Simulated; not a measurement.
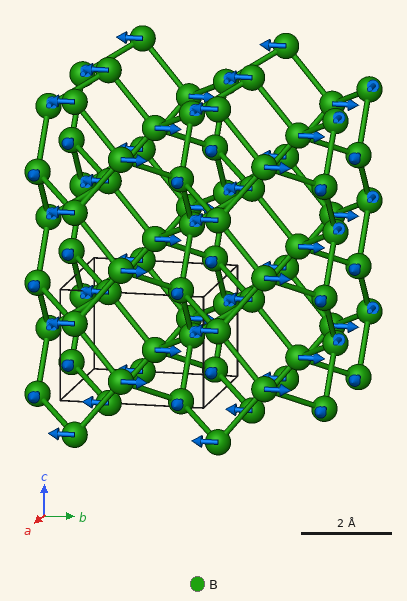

This is a relaxation of crystalline B (a generated structure, set up in P4_122) (coarse preliminary run). The starting structure is drawn; blue arrows show the displacements (the part carried along by the change of the cell is left out), 5 times their true length.

A ball-and-stick model of the cell of the calculation, repeated 2 × 2 × 3 with one cell outlined, seen slightly off an axis.

Level of theory: DFT PBE, scalar-relativistic, plane waves, PAW. Settings: plane-wave cutoff 420 eV; k-point mesh 6 × 6 × 6; occupations gaussian; smearing width 0.1 eV; no spin polarisation; cell and atoms relaxed; force threshold 0.04 eV/Å; at most 70 steps.

Describe the change and its energy.

Answer. The energy falls by 561 meV per atom in 14 accepted moves (16 points after the start). Largest force component: 0.52 eV/Å at the start, 0.0039 eV/Å at the end. The pressure goes from 34.26 to −0.23 GPa. The SCF was repeated twice at an unchanged geometry on a basis and grid sized afresh for the cell, which shifted the energy by 25.3 meV per atom at most. The largest moves relative to the cell, 0.12 Å, are those of B atoms. The drawn cell changes as follows: a = b 3.296 → 4.003 Å (+21.5 %), c 2.544 → 1.866 Å (−26.7 %); the volume changes by +8.2 %. Among the contacts that change: B–B 2.544 → 1.866 Å, B–B 1.659 → 1.802 Å, B–B 1.701 → 1.802 Å. Among the angles between lasting bonds that change: B–B–B 100.2° → 62.4°, B–B–B 97.7° → 116.8°, B–B–B 98.0° → 93.8°. The space group stays P4_122 (No. 91).

Limits of the set-up: the k-point mesh may be coarse for a cell with partly filled bands.

The PBE cell relaxation behind this (4 atoms in its input) needed 17 s on one thread of AMD EPYC 7B13 (Zen 3), with a peak memory of 0.35 GiB. Launch command: `dft run input.yaml --threads 1 --pin off --max-ram 2560MiB --backend cpu --events-out ev --progress --plain --runs-dir out`. The host was shared, and the program was a development build.
